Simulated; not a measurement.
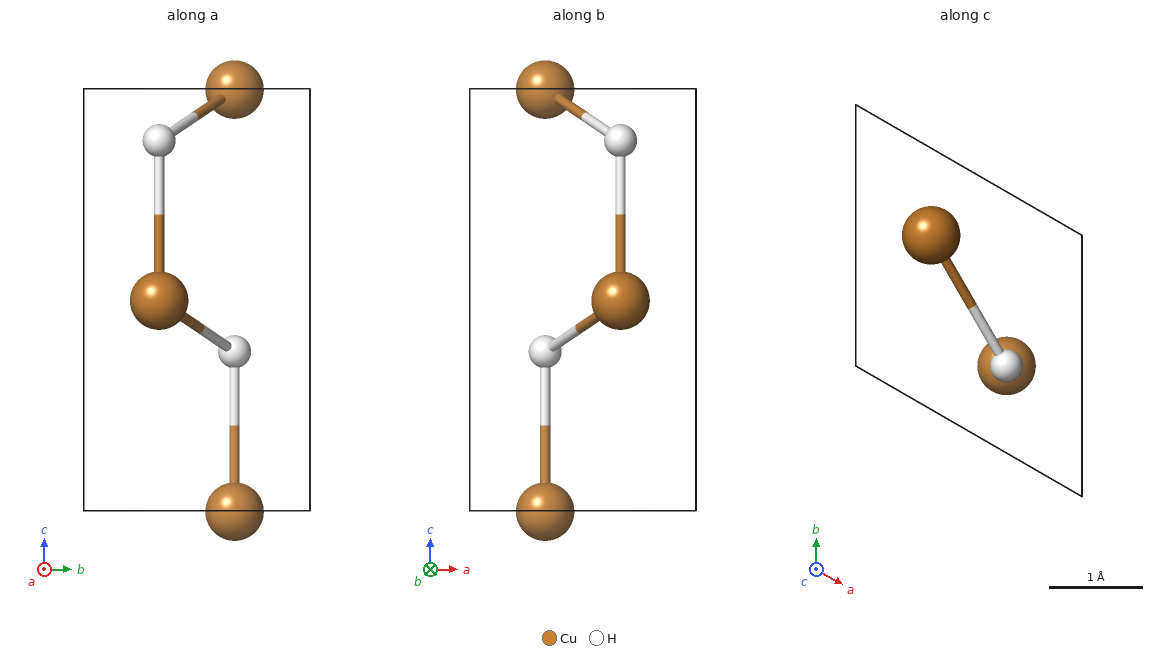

Structure drawing (ball-and-stick), viewed along the a axis, along the b axis and along the c axis. The edges of the conventional unit cell are marked.

Lattice parameters: a = 2.821 Å, b = 2.821 Å, c = 4.557 Å, α = 90.00°, β = 90.00°, γ = 120.00°. Put a along x and b in the xy plane.

Question: Express the structure as a POSCAR file, with free fractional coordinates to two decimals.

Answer:
```
Cu H
1.0
     2.821    0.000    0.000
    -1.411    2.443    0.000
     0.000    0.000    4.557
Cu H
2 2
Direct
  0.3333 0.6667 0.00
  0.6667 0.3333 0.50
  0.3333 0.6667 0.38
  0.6667 0.3333 0.88
```

The structure was taken from a structure type filled with these elements by a generator (whether the compound takes this form wasn't checked). The cell was then strained or its atoms displaced on purpose. It was run through an electronic-structure code as a DFT input.

The PBE single point behind this (4 atoms in its input) took 1.8 s on 4 threads (processor not recorded). The program was a development build.
